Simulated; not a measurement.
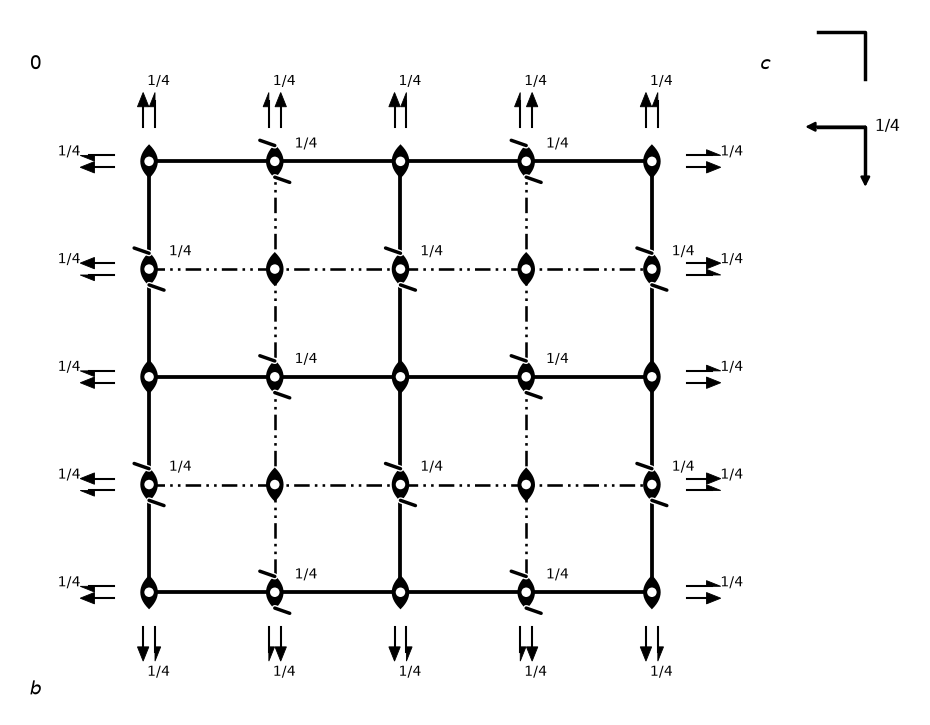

Symmetry elements of a space group, projected down a, computed from the operations of a computed or model structure of composition SiTe2, which need not be its known form.

Symbols follow the International Tables: origin at the upper left, the third axis towards the viewer; heavy, dashed, dotted, dash-dotted and dash-dot-dot lines are mirror, in-plane glide, out-of-plane glide, diagonal (n; with arrows d) and double (e) glide planes seen edge on; arrows at the rim are 2 (full head) and 2₁ (half head) axes in the plane; the corner sign is a plane parallel to the page; fractions are heights. Handed screw axes carry their printed symbol instead of tails.

### Identify the space group.

No. 69, Fmmm; face-centred orthorhombic, point group mmm, 32 general positions a cell.

### List the elements shown.

2₁ axes along a at (0, 1/4), (0, 3/4), (1/4, 0), (1/4, 1/2), (1/2, 1/4), (1/2, 3/4), (3/4, 0), (3/4, 1/2); 2 axes along a at (0, 0), (0, 1/2), (1/4, 1/4), (1/4, 3/4), (1/2, 0), (1/2, 1/2), (3/4, 1/4), (3/4, 3/4); inversion centres at (0, 0), (0, 1/4; a height 1/4), (0, 1/2), (0, 3/4; a height 1/4), (1/4, 0; a height 1/4), (1/4, 1/4), (1/4, 1/2; a height 1/4), (1/4, 3/4), (1/2, 0), (1/2, 1/4; a height 1/4), (1/2, 1/2), (1/2, 3/4; a height 1/4), (3/4, 0; a height 1/4), (3/4, 1/4), (3/4, 1/2; a height 1/4), (3/4, 3/4); mirror planes normal to b, at y = 0, 1/2; e glide planes normal to b, at y = 1/4, 3/4; mirror planes normal to c, at z = 0, 1/2; e glide planes normal to c, at z = 1/4, 3/4; a mirror plane normal to a at height 0; an e glide plane normal to a at height 1/4; 2 axes along b at heights 0, 1/4; 2 axes along c at heights 0, 1/4; 2₁ axes along b at heights 0, 1/4; 2₁ axes along c at heights 0, 1/4. Heights repeat every half period; positions are (b, c) fractions, modulo 1.

### Write the general positions (in any order).

For each centring vector (0, 0, 0), (1/2, 0, 1/2), (1/2, 1/2, 0), (0, 1/2, 1/2):
x, y, z; −x, −y, −z; −x, −y, z; x, y, −z; x, −y, −z; −x, y, z; −x, y, −z; x, −y, z

The PBE cell relaxation behind this (3 atoms in its input) needed 80 s of wall time on one thread of Arm Neoverse V1, with a peak memory of 0.77 GiB. Launch command: `dft run input.yaml --threads 1 --pin off --max-ram 2048MiB --backend cpu --events-out ev --progress --plain --runs-dir out`. The host was shared, so the time is rough. The program was a development build.
